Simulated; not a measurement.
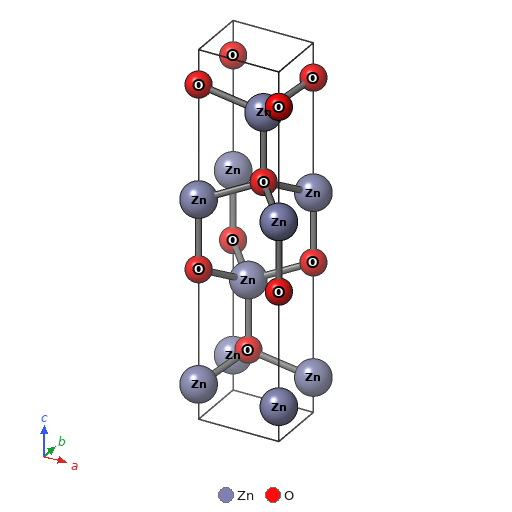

System: ZnO, space group P6_3mc (No. 186) (cell built by us, not taken from a database). The picture shows the cell.

Structure:
```yaml
crystal:
  lattice:
    - [3.27181, 0.00000, 0.00000]
    - [-1.63591, 2.83347, 0.00000]
    - [0.00000, 0.00000, 10.63000]
  atoms:
    - { symbol: Zn, position: [0.66667, 0.33333, 0.84410] }
    - { symbol: Zn, position: [0.33333, 0.66667, 0.34410] }
    - { symbol: Zn, position: [0.00000, 0.00000, 0.59431] }
    - { symbol: Zn, position: [0.00000, 0.00000, 0.09431] }
    - { symbol: O, position: [0.66667, 0.33333, 0.65592] }
    - { symbol: O, position: [0.33333, 0.66667, 0.15592] }
    - { symbol: O, position: [0.00000, 0.00000, 0.40568] }
    - { symbol: O, position: [0.00000, 0.00000, 0.90568] }
```

Method: harmonic phonon frequencies at the irreducible points of a q mesh with atoms at rest in the given cell, q in fractions of the reciprocal cell vectors, no long-range term at q = 0, imaginary frequencies are negative, the first points where there are many; plane waves with PAW datasets. Level: PBE, no spin polarisation.

```csv
setting,value
wave cutoff,420 eV
k mesh,12×12×4
occupations,fixed
pressure,0 GPa
phonon method,linear response
q mesh,3×3×1
```

What does the calculation give for the phonon frequencies at several wave vectors (in fractions of the reciprocal vectors of the given cell)?

No frequency is imaginary, so the structure is stable to these displacements at the wave vectors computed. The highest mode among the wave vectors computed lies at 520.1 cm⁻¹, at (0 0 0) (at the zone centre itself the field of polar modes is left out).

```tsv
at	frequency (cm⁻¹)
(0 0 0)	0.0
(0 0 0)	0.0
(0 0 0)	0.0
(0 0 0)	65.9
(0 0 0)	65.9
(0 0 0)	68.2
(0 0 0)	68.2
(0 0 0)	88.4
(0 0 0)	88.4
(0 0 0)	176.4
(0 0 0)	176.9
(0 0 0)	246.9
(0 0 0)	350.8
(0 0 0)	360.0
(0 0 0)	360.0
(0 0 0)	376.1
(0 0 0)	376.1
(0 0 0)	379.9
(0 0 0)	379.9
(0 0 0)	394.3
(0 0 0)	394.3
(0 0 0)	512.7
(0 0 0)	515.2
(0 0 0)	520.1
(0 0.33 0)	77.4
(0 0.33 0)	87.0
(0 0.33 0)	103.6
(0 0.33 0)	104.8
(0 0.33 0)	110.8
(0 0.33 0)	119.8
(0 0.33 0)	122.0
(0 0.33 0)	162.0
(0 0.33 0)	194.5
(0 0.33 0)	222.1
(0 0.33 0)	227.3
(0 0.33 0)	234.7
(0 0.33 0)	384.8
(0 0.33 0)	388.1
(0 0.33 0)	409.3
(0 0.33 0)	411.3
(0 0.33 0)	417.7
(0 0.33 0)	427.5
(0 0.33 0)	430.0
(0 0.33 0)	474.9
(0 0.33 0)	485.6
(0 0.33 0)	511.2
(0 0.33 0)	513.4
(0 0.33 0)	518.1
(0.33 0.33 0)	96.8
(0.33 0.33 0)	116.8
(0.33 0.33 0)	116.8
(0.33 0.33 0)	137.3
(0.33 0.33 0)	145.1
(0.33 0.33 0)	145.1
(0.33 0.33 0)	165.2
(0.33 0.33 0)	165.2
(0.33 0.33 0)	218.6
(0.33 0.33 0)	230.8
(0.33 0.33 0)	230.8
(0.33 0.33 0)	240.5
```
(the first 60 of 72 rows)

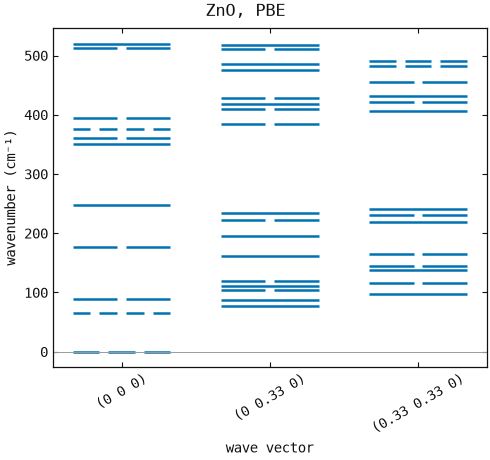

Imaginary frequencies are drawn as negative.

Caveats: response not fully shown to be converged on the k mesh.

The PBE phonon run behind this took 9.7 min of wall time on 4 threads of AMD EPYC 9R45 (Zen 5), with a peak memory of 3.4 GiB. Launch command: `dft run input.yaml --threads 4 --pin off --max-ram 8192MiB --backend cpu --events-out ev --progress --plain --runs-dir out`. The host was shared, and the program was a development build.
